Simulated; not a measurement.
System: SnO₂.

Computed with an electronic-structure code: relaxed lattice of one prototype by several density functionals, zero stress, symmetry kept, spin-unpolarised plane waves.

```tsv
setting	value
prototype	rutile
atoms in cell	6
periodic directions	3
```

What does the calculation give for the volume per atom by functional? The cases: LDA; PBE; PBEsol; r2SCAN.

The least value, 11.858 Å³, is that of LDA, and the largest, 12.577 Å³, that of PBE.

```tsv
functional	volume per atom (Å³)	lattice constant a (Å)	lattice constant c (Å)
LDA	11.858	4.722	3.190
PBE	12.577	4.827	3.238
PBEsol	12.176	4.769	3.212
r2SCAN	12.087	4.761	3.200
```

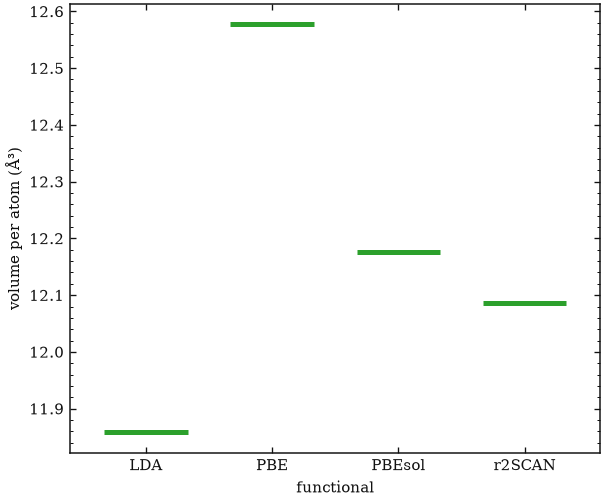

Run times: 4 timed runs behind this (inputs of 6 atoms) took 10 to 18 s of wall time each, on 4 threads of Arm Neoverse V1. The hosts were shared with other jobs. The program was a development build.
